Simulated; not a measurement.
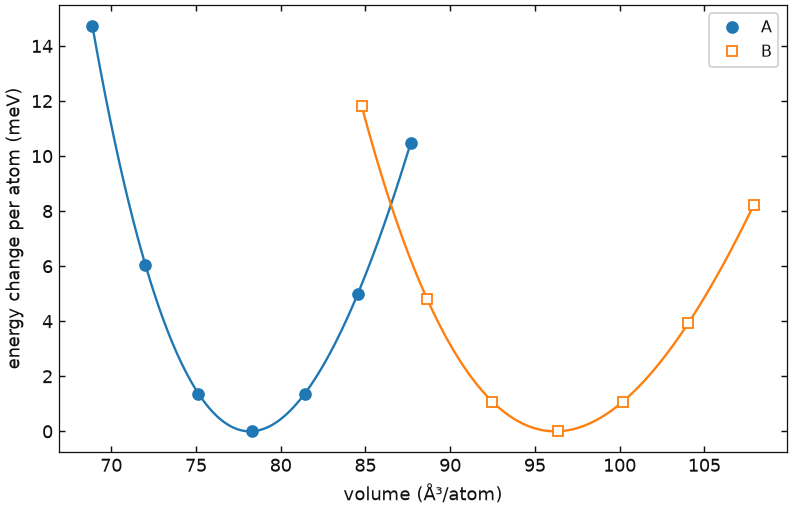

The figure compares two calculations of the energy against volume, each curve from its own zero. The first is for Rb, space group P6/mmm (No. 191).

The cell holds 3 atoms.

Computed with an electronic-structure code: plane-wave DFT, scalar-relativistic PAW made under PBE with cores redone for the functional, no dispersion; the given relaxed cell is scaled uniformly, energy at zero smearing counts from the unscaled cell, pressure at the given Fermi-Dirac smearing is positive in compression. Level: BLYP, no spin polarisation.

- wave cutoff: 420 eV
- smearing width: 0.1 eV
- k mesh: 6×6×9

In the second, the level changes from BLYP to LDA, each curve being scaled from that level's own relaxed cell. The second calculation uses k mesh 6×6×8.

Question: Which of A and B is the second calculation, and what did the change do?

Answer: A. The equilibrium volume falls from 96.21 to 78.19 Å³/atom (−19 %) and the bulk modulus rises from 2.25 to 3.50 GPa (+56 %). As usual, the local density approximation binds more tightly than this gradient-corrected functional.

V0 and the bulk modulus come from third-order Birch–Murnaghan fits.

Cost: 14 timed runs behind this (inputs of 3 atoms) took 2.5 to 9.4 s of wall time each (median 4.4 s), on 2 threads (processor not recorded). The program was a development build.
